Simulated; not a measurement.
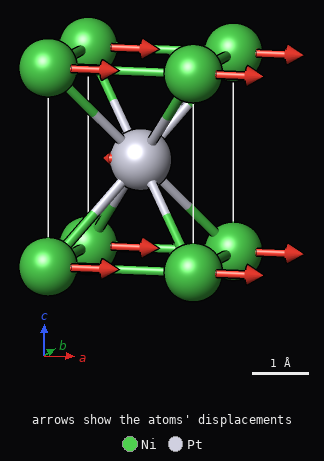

One vibrational mode of solid NiPt (a generated structure) at the zone centre. The red arrows give the relative displacements of the atoms. Style: ball-and-stick. Shown: the cell of the calculation, slightly off an axis.

The calculation used DFT PBE, scalar-relativistic, plane waves, PAW. Set-up: plane-wave cutoff 420 eV; k-point mesh 20 × 20 × 16; occupations gaussian; smearing width 0.2 eV; collinear spin.

The frequencies depend somewhat on the k-mesh and the smearing.

Q: What mode is this, and where does it lie in the spectrum?

A: This is the E_u mode (doubly degenerate; one member of the set is drawn) at 172 cm⁻¹, the lowest optical level, infrared-active by symmetry. The Ni sublattice moves against the Pt sublattice, along a; the kinetic energy is shared as Ni 77 %, Pt 23 %. In this calculation the crystal has no gap, so free carriers would screen its infrared response.

Timing: the PBE phonon run behind this took 9.9 min of wall time on one thread of Intel Xeon Gold 6455B (Sapphire Rapids), with a peak memory of 2.2 GiB. The host was shared with other jobs. The program was a development build.
